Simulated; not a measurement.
System: Zn (space group Pm-3m).

Calculation: plane-wave DFT, scalar-relativistic PAW made under PBE with cores redone for the functional, no dispersion; the given relaxed cell is scaled uniformly, energy at zero smearing counts from the unscaled cell, pressure at the given Fermi-Dirac smearing is positive in compression. All runs: no spin polarisation.

```tsv
setting	value
wave cutoff	420 eV
smearing width	0.1 eV
```

Settings that differ: BLYP: k mesh 13×13×13; revPBE: k mesh 13×13×13; LDA: k mesh 14×14×14; V(given) differs: BLYP 20.29 Å³/atom, revPBE 18.87 Å³/atom, LDA 16.05 Å³/atom.

Predict the pressure against V/V(given), with one curve for each functional. The cases: BLYP; revPBE; LDA.

The fitted equilibrium volumes, smallest first, are LDA 16.10, revPBE 18.88, BLYP 20.26 Å³/atom. The fitted bulk moduli, smallest first, are BLYP 29.4, revPBE 41.5, LDA 70.7 GPa. For BLYP, the pressure falls from 5.44 GPa at V/V(given) 0.88 to −2.38 GPa at 1.12, and changes sign near 1.00. For revPBE, the pressure falls from 7.52 GPa at V/V(given) 0.88 to −3.43 GPa at 1.12, and changes sign near 1.00.

BLYP:
```tsv
V/V(given)	pressure (GPa)
0.88	5.44
0.92	3.11
0.96	1.33
1.00	-0.02
1.04	-1.05
1.08	-1.82
1.12	-2.38
```

revPBE:
```tsv
V/V(given)	pressure (GPa)
0.88	7.52
0.92	4.39
0.96	1.94
1.00	0.04
1.04	-1.43
1.08	-2.56
1.12	-3.43
```

LDA:
```tsv
V/V(given)	pressure (GPa)
0.88	12.69
0.92	7.51
0.96	3.42
1.00	0.19
1.04	-2.36
1.08	-4.36
1.12	-5.93
```

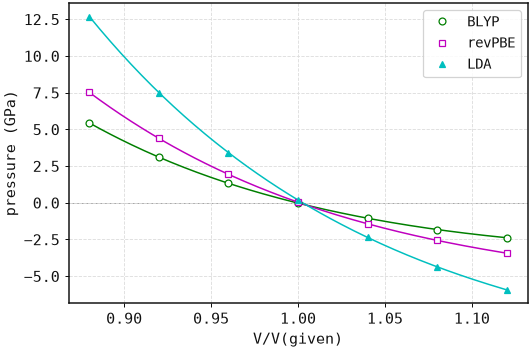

Timing: 21 timed runs behind this took 0.41 to 1 s of wall time each (median 0.8 s), on 2 threads of various Intel Xeon processors. Of these: BLYP equation of state (7 runs), 0.41 to 0.44 s each; revPBE equation of state (7 runs), 0.78 to 1 s each. This isn't a like-for-like benchmark. The hosts were shared with other jobs. The program was a development build.
